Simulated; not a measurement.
## NaFeAs: geometry relaxation (part 1 of 3)

NaFeAs (P4/nmm, 12 atoms in the cell), computed with DFT, PBE, plane waves, PAW, spin-polarised.

Figures and captions count atoms from 1; the log counts them from 0 in places.

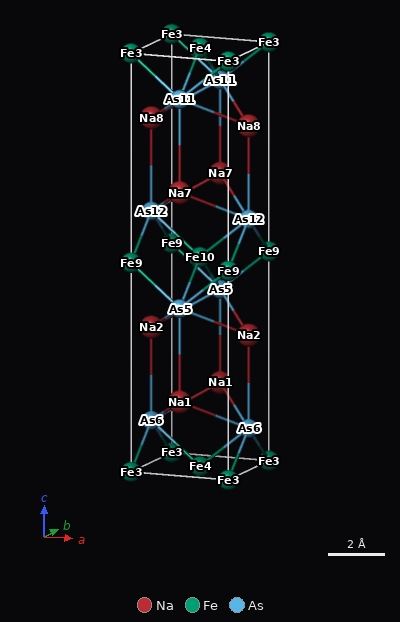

Fig. 1: The starting structure (ball-and-stick view of the cell of the calculation, seen slightly off an axis; atoms are numbered from 1 in the order of the input).

## Key numbers

| quantity | value |
| --- | --- |
| outcome | converged |
| space group (tolerance 0.01 Å) | P4/nmm (129) |
| electrons treated | 160 |
| free energy | −43293.1789 eV |
| Fermi energy | 9.422 eV |
| gap on the k-point mesh | none (metallic) |
| net moment of the cell | 0.00 μB |
| integrated absolute moment | 7.71 μB |
| pressure | −1.16 GPa |
| final volume | 222.31 Å³ |
| largest force (length of the vector) at the end | under 0.001 eV/Å |
| final cell | a = 3.780 Å, b = 3.780 Å, c = 15.555 Å, α = 90.00°, β = 90.00°, γ = 90.00° |
| hardware | 1 thread of Arm Neoverse V1, 24 GiB of memory available, shared host |
| wall time | 4.5 min |
| peak memory | 0.61 GiB |

Settings noted for this run: volume x 1.040. These settings are looser than, or depart from, a standard set-up, so the numbers are not reference values for this system. The electronic state found may not be the lowest one. Notes on the run: the cutoff is below the recommended one; another magnetic order may lie lower.

## Input
```yaml
crystal:
  lattice:
    - [3.7992782335, 0.0, 0.0]
    - [0.0, 3.7992782335, 0.0]
    - [0.0, 0.0, 15.4011427737]
  atoms:
    - { symbol: Na, position: [0.5, 0.0, 0.176916422] }
    - { symbol: Na, position: [0.0, 0.5, 0.3230837489] }
    - { symbol: Fe, position: [0.0, 0.0, 0.0], spin: 1.89 }
    - { symbol: Fe, position: [0.5, 0.5, 0.0], spin: 1.89 }
    - { symbol: As, position: [0.5, 0.0, 0.3999128893] }
    - { symbol: As, position: [0.0, 0.5, 0.100087016] }
    - { symbol: Na, position: [0.5, 0.0, 0.6769162511] }
    - { symbol: Na, position: [0.0, 0.5, 0.823083578] }
    - { symbol: Fe, position: [0.0, 0.0, 0.5], spin: -1.89 }
    - { symbol: Fe, position: [0.5, 0.5, 0.5], spin: -1.89 }
    - { symbol: As, position: [0.5, 0.0, 0.899912984] }
    - { symbol: As, position: [0.0, 0.5, 0.6000871107] }
basis:
  ecutwfc: 300
  ecutrho_ratio: 4
kpoints:
  mp_grid: { grid: [4, 4, 1] }
hamiltonian:
  xc: pbe
scf:
  occupations: { method: gaussian, width: 0.05 }
output:
  forces: true
  stress: true
  eigenvalues: true
  populations: true
magnetization:
  spin_polarized: true
relax:
  f_tol: 0.01
  max_steps: 40
  cell: { stress_tol: 0.1, fix: [volume] }
```

Launched with:
```bash
dft run input.yaml --threads 1 --pin off --max-ram 2560MiB --backend cpu --events-out ev --progress --plain --runs-dir out
```

## What the program printed
```
Warning: basis.ecutwfc = 300 eV is below the records' recommended 420 eV, and the density's cutoff is lower with it unless basis.ecutrho_ratio is high enough to keep the records' density cutoff: compare with a run at a higher cutoff
Warning: basis.ecutrho_ratio = 4 (ecutrho = 1200 eV) is below the records' recommended 1680 eV
Engine: dft, aarch64-unknown-linux-gnu
Pseudopotentials: kind: paw
Pseudopotential: Na, paw, valence charge 9, recommended cutoff 420 eV (normal), Na.paw
Pseudopotential: Fe, paw, valence charge 16, recommended cutoff 420 eV (normal), Fe.paw
Pseudopotential: As, paw, valence charge 15, recommended cutoff 420 eV (normal), As.paw
Functional definition: PBE
  parameter kappa = 0.804
  parameter beta = 0.06672455060314922
  exchange = pbe_x(kappa = kappa, mu = beta*pi^2/3)
  correlation = pbe_c(beta = beta)
Crystal: 12 atoms, lattice volume = 222.308 Å³
Basis set: ecut = 300 eV, 2619 PW (Γ), exchange–correlation on 48×48×180 points (8 copies of the dense FFT grid, shifted against one another)
Bands: 101, of which v1, the nominal top of the filled ones, is band 80 counted from 1 (79 counted from 0)
Symmetry: 16 space group operations
Space group: P4/nmm (ITA 129), of the structure as read, at distance tolerance 6.1e-5 Å
Magnetic group: BNS 129.420 (UNI 1080), of the structure as read, at distance tolerance 6.1e-5 Å
k-points: 6 of 16
Non-local potential: Na, projectors of the file, l = 0: 3, l = 1: 2, l = 2: 1
Non-local potential: Fe, projectors of the file, l = 0: 3, l = 1: 2, l = 2: 3, l = 3: 1
Non-local potential: As, projectors of the file, l = 0: 2, l = 1: 2, l = 2: 3, l = 3: 1
PAW form: soft (Blöchl's): semilocal exchange-correlation on the pseudo side does not see the compensation charge
PAW one-centre angular grid: Na, 110 points (default); XC on 64 Gauss nodes
PAW one-centre angular grid: Fe, 590 points (default); XC on 64 Gauss nodes
PAW one-centre angular grid: As, 590 points (default); XC on 64 Gauss nodes
Initial density: superposition of atomic densities (chi_scale 0.1, normalization cell, long waves kept (reshape's long-wave potential 0.26 eV rms))
Starting moments: Σ|m| = 7.56 μB on 4 of 12 sites
Starting magnetic order: antiferromagnet; a translation exchanges its spin sublattices: spin-degenerate at every k-point
Initial wavefunctions: pseudopotential atomic-orbital guess
Functional: x = pbe(κ = 0.804, μ = 0.2195149727645171), c = pbe(β = 0.06672455060314922)
WARN: the translation (0, 0, 0.5) carries every atom to within crystal.symmetry.tolerance of an atom of its element with the starting moment reversed, but both spin channels are solved: site 7 translated lies 1.71e-7 (fractional; 2.63e-6 Å) from site 1 (counted from 0 in this solve's list of atoms, which can differ from the deck's where the deck declares a space group, asks for a supercell or sets defects), and one channel is solved only where every such distance is under 5.68e-14 (fractional). A two-channel solve makes about twice the Hamiltonian applications of a one-channel solve. Where the deck types every atom, coordinates typed digit for digit as the partner's plus the translation, between 0 and 1 (0.2553 and 0.7553), lie under that distance; relaxed ones, or ones converted from Cartesian, may not. crystal.symmetry.spin_inversion_symmetry: false solves both channels without this notice (see the input reference for what else it changes)
SCF iter   1: F=—  HF=-43291.169230 eV  |F-HF|=—  |Δ(HF+E_count)|=         —  Δρ=2.78e-2 (↑2.78e-2 ↓2.78e-2)  dr2=5.42e0  dr2_m=4.57e-1  M=-0.001 μB ∫|m|=7.954 μB  β_m=0.30  ethr=3.10e-3  ⟨swp⟩=4.8  Hψ=3672  notcnv=0  defer=28
Mixer restart at iter 1: flushing history
preconditioner: auto → Resta (q_TF=auto, 2.583 Å⁻¹)  ε∞=8.2  [insulator: Δε(μ)=0.170 eV  Ē_g=6.968 eV  σ=0.050 eV  W_gap=0.54  n_scr=68 (ndim 8)  ℏωp=18.6 eV  f_vac=0.036  D(μ)=18.65/eV (n_scr^D=246)  ε∞_Penn≈8.2]
spin=Collinear: Resta preconditioning applied to the charge; magnetization (m = ρ↑ − ρ↓) channel mixes plain (no charge-response kernel on spin).
SCF iter   2: F=—  HF=-43291.795991 eV  |F-HF|=—  |Δ(HF+E_count)|=   6.27e-1  Δρ=2.06e-2 (↑2.05e-2 ↓2.06e-2)  dr2=3.28e0  dr2_m=2.52e-1  M=-0.001 μB ∫|m|=7.962 μB  β_m=0.65  ethr=3.10e-3  ⟨swp⟩=2.0  Hψ=1476  notcnv=0  defer=156
preconditioner: auto → Kerker (q_TF=auto, 2.583 Å⁻¹)  [metal: Δε(μ)=0.015 eV  Ē_g=7.049 eV  σ=0.050 eV  W_gap=0.17  n_scr=68 (ndim 8)  ℏωp=18.6 eV  f_vac=0.044  D(μ)=15.97/eV (n_scr^D=156)]
spin=Collinear: Kerker preconditioning applied to the charge; magnetization (m = ρ↑ − ρ↓) channel mixes plain (no charge-response kernel on spin).
SCF iter   3: F=—  HF=-43293.377871 eV  |F-HF|=—  |Δ(HF+E_count)|=    1.58e0  Δρ=8.15e-3 (↑8.15e-3 ↓8.13e-3)  dr2=3.98e-1  dr2_m=3.13e-2  M=-0.001 μB ∫|m|=7.836 μB  β_m=0.63  ethr=2.05e-3  ⟨swp⟩=2.5  Hψ=1750  notcnv=0  defer=156
SCF iter   4: F=—  HF=-43293.248391 eV  |F-HF|=—  |Δ(HF+E_count)|=   1.29e-1  Δρ=3.71e-3 (↑3.71e-3 ↓3.71e-3)  dr2=3.09e-1  dr2_m=7.41e-3  M=-0.000 μB ∫|m|=7.807 μB  β_m=0.69  ethr=2.49e-4  ⟨swp⟩=2.3  Hψ=2386  notcnv=0  defer=150
SCF iter   5: F=—  HF=-43293.231318 eV  |F-HF|=—  |Δ(HF+E_count)|=   1.71e-2  Δρ=3.06e-3 (↑3.06e-3 ↓3.05e-3)  dr2=8.33e-2  dr2_m=1.77e-3  M=-0.000 μB ∫|m|=7.766 μB  β_m=0.60  ethr=1.93e-4  ⟨swp⟩=2.0  Hψ=1503  notcnv=0  defer=150
SCF iter   6: F=—  HF=-43293.219985 eV  |F-HF|=—  |Δ(HF+E_count)|=         —  Δρ=1.01e-3 (↑1.01e-3 ↓1.01e-3)  dr2=2.49e-2  dr2_m=1.95e-4  M=-0.000 μB ∫|m|=7.752 μB  β_m=0.60  ethr=5.21e-5  ⟨swp⟩=2.0  Hψ=2108  notcnv=0  defer=150
SCF iter   7: F=—  HF=-43293.218933 eV  |F-HF|=—  |Δ(HF+E_count)|=   1.05e-3  Δρ=5.59e-4 (↑5.58e-4 ↓5.59e-4)  dr2=1.16e-2  dr2_m=1.98e-4  M=0.000 μB ∫|m|=7.759 μB  β_m=0.80  ethr=1.56e-5  ⟨swp⟩=2.0  Hψ=1391  notcnv=0  defer=150
SCF iter   8: F=—  HF=-43293.217849 eV  |F-HF|=—  |Δ(HF+E_count)|=   1.08e-3  Δρ=4.14e-4 (↑4.13e-4 ↓4.14e-4)  dr2=3.26e-3  dr2_m=9.38e-6  M=0.000 μB ∫|m|=7.774 μB  β_m=0.78  ethr=7.24e-6  ⟨swp⟩=2.0  Hψ=1468  notcnv=0  defer=150
SCF iter   9: F=—  HF=-43293.217518 eV  |F-HF|=—  |Δ(HF+E_count)|=   3.32e-4  Δρ=2.54e-4 (↑2.54e-4 ↓2.54e-4)  dr2=8.58e-4  dr2_m=2.12e-6  M=0.000 μB ∫|m|=7.777 μB  β_m=0.87  ethr=2.04e-6  ⟨swp⟩=1.7  Hψ=1252  notcnv=0  defer=150
SCF iter  10: F=—  HF=-43293.217556 eV  |F-HF|=—  |Δ(HF+E_count)|=   3.84e-5  Δρ=8.48e-5 (↑8.42e-5 ↓8.48e-5)  dr2=5.36e-5  dr2_m=6.97e-6  M=-0.000 μB ∫|m|=7.778 μB  β_m=0.93  ethr=5.36e-7  ⟨swp⟩=2.0  Hψ=1406  notcnv=0  defer=150
SCF iter  11: F=—  HF=-43293.217511 eV  |F-HF|=—  |Δ(HF+E_count)|=   4.51e-5  Δρ=6.08e-5 (↑6.04e-5 ↓6.08e-5)  dr2=3.28e-5  dr2_m=2.21e-7  M=0.000 μB ∫|m|=7.780 μB  β_m=0.97  ethr=3.35e-8  ⟨swp⟩=2.0  Hψ=1694  notcnv=0  defer=150
SCF iter  12: F=—  HF=-43293.217520 eV  |F-HF|=—  |Δ(HF+E_count)|=   9.43e-6  Δρ=4.08e-5 (↑4.08e-5 ↓3.99e-5)  dr2=1.70e-5  dr2_m=4.66e-8  M=-0.000 μB ∫|m|=7.780 μB  β_m=0.98  ethr=2.05e-8  ⟨swp⟩=1.9  Hψ=1323  notcnv=0  defer=150
SCF iter  13: F=—  HF=-43293.217520 eV  |F-HF|=—  |Δ(HF+E_count)|=   6.03e-7  Δρ=1.39e-5 (↑4.64e-6 ↓1.39e-5)  dr2=6.76e-7  dr2_m=6.88e-8  M=0.000 μB ∫|m|=7.780 μB  β_m=0.88  ethr=1.06e-8  ⟨swp⟩=2.0  Hψ=1452  notcnv=0  defer=150
SCF iter  14: F=—  HF=-43293.384839 eV  |F-HF|=—  |Δ(HF+E_count)|=         —  Δρ=2.37e-2 (↑2.37e-2 ↓2.37e-2)  dr2=4.04e-2  dr2_m=1.11e0  M=-0.001 μB ∫|m|=9.436 μB  β_m=1.00  ethr=4.23e-10  ⟨swp⟩=2.0  Hψ=2162  notcnv=0  defer=150
Mixer restart at iter 14: flushing history
SCF iter  15: F=—  HF=-43293.205569 eV  |F-HF|=—  |Δ(HF+E_count)|=   1.79e-1  Δρ=4.84e-3 (↑4.84e-3 ↓4.84e-3)  dr2=1.02e-1  dr2_m=3.03e-2  M=-0.000 μB ∫|m|=9.714 μB  β_m=0.88  ethr=3.13e-5  ⟨swp⟩=2.0  Hψ=2274  notcnv=0  defer=150
SCF iter  16: F=—  HF=-43293.219407 eV  |F-HF|=—  |Δ(HF+E_count)|=   1.38e-2  Δρ=4.08e-3 (↑4.06e-3 ↓4.08e-3)  dr2=6.54e-2  dr2_m=6.70e-3  M=-0.000 μB ∫|m|=9.756 μB  β_m=0.78  ethr=3.13e-5  ⟨swp⟩=2.0  Hψ=2466  notcnv=0  defer=150
SCF iter  17: F=—  HF=-43293.203550 eV  |F-HF|=—  |Δ(HF+E_count)|=   1.59e-2  Δρ=1.54e-3 (↑1.53e-3 ↓1.54e-3)  dr2=2.70e-2  dr2_m=4.61e-4  M=0.000 μB ∫|m|=9.761 μB  β_m=0.72  ethr=3.13e-5  ⟨swp⟩=2.0  Hψ=2274  notcnv=0  defer=150
SCF iter  18: F=—  HF=-43293.200512 eV  |F-HF|=—  |Δ(HF+E_count)|=   3.04e-3  Δρ=6.77e-4 (↑6.76e-4 ↓6.77e-4)  dr2=6.45e-3  dr2_m=4.33e-5  M=-0.000 μB ∫|m|=9.757 μB  β_m=0.54  ethr=1.69e-5  ⟨swp⟩=1.3  Hψ=1257  notcnv=0  defer=150
SCF iter  19: F=—  HF=-43293.199447 eV  |F-HF|=—  |Δ(HF+E_count)|=   1.07e-3  Δρ=1.62e-4 (↑1.62e-4 ↓1.51e-4)  dr2=5.24e-4  dr2_m=2.89e-6  M=-0.000 μB ∫|m|=9.750 μB  β_m=0.75  ethr=4.03e-6  ⟨swp⟩=1.8  Hψ=1288  notcnv=0  defer=150
SCF iter  20: F=—  HF=-43293.199351 eV  |F-HF|=—  |Δ(HF+E_count)|=         —  Δρ=1.08e-4 (↑9.90e-5 ↓1.08e-4)  dr2=1.31e-4  dr2_m=4.07e-7  M=-0.001 μB ∫|m|=9.747 μB  ethr=3.28e-7  ⟨swp⟩=1.4  Hψ=1219  notcnv=0  defer=150
Mixer restart at iter 20: flushing history
SCF iter  21: F=—  HF=-43293.217520 eV  |F-HF|=—  |Δ(HF+E_count)|=         —  Δρ=1.36e-5 (↑1.36e-5 ↓1.32e-5)  dr2=1.44e-6  dr2_m=2.48e-8  M=-0.000 μB ∫|m|=7.780 μB  β_m=0.75  ethr=4.23e-10  ⟨swp⟩=3.5  Hψ=3192  notcnv=0  defer=144
SCF iter  22: F=—  HF=-43293.217520 eV  |F-HF|=—  |Δ(HF+E_count)|=   1.59e-7  Δρ=1.84e-5 (↑1.21e-5 ↓1.84e-5)  dr2=1.66e-6  dr2_m=4.27e-8  M=0.000 μB ∫|m|=7.780 μB  β_m=0.55  ethr=4.23e-10  ⟨swp⟩=2.0  Hψ=2354  notcnv=0  defer=144
SCF iter  23: F=—  HF=-43293.217520 eV  |F-HF|=—  |Δ(HF+E_count)|=   2.33e-7  Δρ=3.22e-6 (↑1.23e-6 ↓3.22e-6)  dr2=6.10e-8  dr2_m=3.09e-9  M=0.000 μB ∫|m|=7.780 μB  β_m=0.78  ethr=4.23e-10  ⟨swp⟩=2.1  Hψ=2104  notcnv=0  defer=144
SCF iter  24: F=-43293.217520 eV  HF=-43293.217520 eV  |F-HF|=1.86e-8  |Δ(HF+E_count)|=   5.90e-9  Δρ=1.04e-6 (↑1.04e-6 ↓8.39e-7)  dr2=2.22e-8  dr2_m=5.56e-11  M=-0.000 μB ∫|m|=7.780 μB  ethr=3.81e-11  ⟨swp⟩=7.2  Hψ=4957  notcnv=0
SCF 1 converged in 24 iterations: F = -43293.217520 eV  dr2 = 2.22e-8
  greatest PAW one-centre occupation: 1.003 electrons in one spin orbital (limit 2), on the Fe atom at site 9 (counted from 0), in its partial waves of l = 1
relax step   1: F+E_penalty+E_count = -43293.21751953 eV  Δ(F+E_penalty+E_count) = +0.000e0 eV  max|allowed force component| = 1.438e-1 eV/Å  Δτ_max = 0.0000 Å  P = -2.045 GPa  Ω = 222.308 Å³  fix = [volume]  reactions: volume -2.045 GPa  (24 SCF iters, dr2 threshold 1.00e-7 eV, accepted)
Basis set: ecut = 300 eV, 2611 PW (Γ), exchange–correlation on 48×48×180 points (8 copies of the dense FFT grid, shifted against one another)
Initial density: handed on by an earlier stage of this run
Starting moments: Σ|m| = 7.56 μB on 4 of 12 sites; this step starts from the density that it was given
Initial wavefunctions: those handed on with the density
the translation (0, 0, 0.5) carries every atom to within crystal.symmetry.tolerance of an atom of its element with the starting moment reversed, but both spin channels are solved: site 7 translated lies 1.52e-7 (fractional; 2.33e-6 Å) from site 1 (counted from 0 in this solve's list of atoms, which can differ from the deck's where the deck declares a space group, asks for a supercell or sets defects), and one channel is solved only where every such distance is under 5.68e-14 (fractional). A two-channel solve makes about twice the Hamiltonian applications of a one-channel solve. Where the deck types every atom, coordinates typed digit for digit as the partner's plus the translation, between 0 and 1 (0.2553 and 0.7553), lie under that distance; relaxed ones, or ones converted from Cartesian, may not. crystal.symmetry.spin_inversion_symmetry: false solves both channels without this notice (see the input reference for what else it changes)
iter 1 solved again at ethr=1.30e-6 eV; its pass at ethr=3.10e-3 eV (dr2=2.08e-3 eV) is discarded
SCF iter   1: F=—  HF=-43293.222163 eV  |F-HF|=—  |Δ(HF+E_count)|=         —  Δρ=7.89e-4 (↑7.89e-4 ↓7.89e-4)  dr2=2.15e-3  dr2_m=6.02e-4  M=0.000 μB ∫|m|=7.740 μB  β_m=0.65  ethr=1.30e-6  ⟨swp⟩=2.3  Hψ=5016  notcnv=0
preconditioner: auto → Resta (q_TF=auto, 2.583 Å⁻¹)  ε∞=7.7  [insulator: Δε(μ)=0.117 eV  Ē_g=7.207 eV  σ=0.050 eV  W_gap=0.74  n_scr=68 (ndim 8)  ℏωp=18.6 eV  f_vac=0.106  D(μ)=4.71/eV (n_scr^D=28)  ε∞_Penn≈7.7]
spin=Collinear: Resta preconditioning applied to the charge; magnetization (m = ρ↑ − ρ↓) channel mixes plain (no charge-response kernel on spin).
SCF iter   2: F=—  HF=-43293.222227 eV  |F-HF|=—  |Δ(HF+E_count)|=   6.47e-5  Δρ=3.66e-4 (↑3.66e-4 ↓3.66e-4)  dr2=7.76e-4  dr2_m=1.11e-4  M=-0.000 μB ∫|m|=7.735 μB  β_m=0.65  ethr=1.30e-6  ⟨swp⟩=2.0  Hψ=1416  notcnv=0
SCF iter   3: F=—  HF=-43293.222353 eV  |F-HF|=—  |Δ(HF+E_count)|=   1.26e-4  Δρ=1.93e-4 (↑1.92e-4 ↓1.93e-4)  dr2=1.77e-4  dr2_m=3.24e-5  M=0.000 μB ∫|m|=7.729 μB  β_m=0.61  ethr=4.85e-7  ⟨swp⟩=2.0  Hψ=2126  notcnv=0
SCF iter   4: F=—  HF=-43293.222276 eV  |F-HF|=—  |Δ(HF+E_count)|=   7.74e-5  Δρ=5.24e-5 (↑5.24e-5 ↓5.24e-5)  dr2=4.20e-5  dr2_m=2.36e-7  M=-0.000 μB ∫|m|=7.728 μB  β_m=0.81  ethr=1.11e-7  ⟨swp⟩=2.0  Hψ=2004  notcnv=0
SCF iter   5: F=—  HF=-43293.222289 eV  |F-HF|=—  |Δ(HF+E_count)|=   1.28e-5  Δρ=1.11e-5 (↑1.09e-5 ↓1.11e-5)  dr2=8.70e-7  dr2_m=1.51e-8  M=0.000 μB ∫|m|=7.727 μB  β_m=0.83  ethr=2.62e-8  ⟨swp⟩=2.0  Hψ=1502  notcnv=0
SCF iter   6: F=—  HF=-43293.222288 eV  |F-HF|=—  |Δ(HF+E_count)|=   2.88e-7  Δρ=5.20e-6 (↑5.20e-6 ↓5.01e-6)  dr2=1.44e-7  dr2_m=6.64e-10  M=-0.000 μB ∫|m|=7.728 μB  β_m=0.75  ethr=5.43e-10  ⟨swp⟩=2.0  Hψ=2052  notcnv=0
SCF iter   7: F=—  HF=-43293.222288 eV  |F-HF|=—  |Δ(HF+E_count)|=   1.55e-7  Δρ=3.23e-6 (↑3.09e-6 ↓3.23e-6)  dr2=8.37e-8  dr2_m=3.92e-10  M=0.000 μB ∫|m|=7.728 μB  β_m=0.88  ethr=9.00e-11  ⟨swp⟩=2.0  Hψ=1934  notcnv=0
SCF iter   8: F=-43293.222288 eV  HF=-43293.222289 eV  |F-HF|=5.67e-7  |Δ(HF+E_count)|=   1.75e-7  Δρ=7.19e-6 (↑7.17e-6 ↓7.19e-6)  dr2=6.03e-7  dr2_m=5.88e-9  M=-0.000 μB ∫|m|=7.728 μB  ethr=5.23e-11  ⟨swp⟩=1.0  Hψ=3011  notcnv=0
SCF 2 converged in 8 iterations: F = -43293.222288 eV  dr2 = 6.03e-7
[... from here on the iterations of each SCF are left out, up to the last one ...]
relax step   2: F+E_penalty+E_count = -43293.22228809 eV  Δ(F+E_penalty+E_count) = -4.769e-3 eV  max|allowed force component| = 2.248e-2 eV/Å  Δτ_max = 0.0146 Å  P = -1.808 GPa  Ω = 222.308 Å³  energy of the carried Pulay correction = -2.929e-15 eV  fix = [volume]  reactions: volume -1.808 GPa  (8 SCF iters, dr2 threshold 1.20e-6 eV, accepted)
[... from here on the SCF iterations and repeated set-up lines of each step are left out, up to the last step ...]
SCF 3 converged in 9 iterations: F = -43293.223738 eV  dr2 = 1.07e-7
```
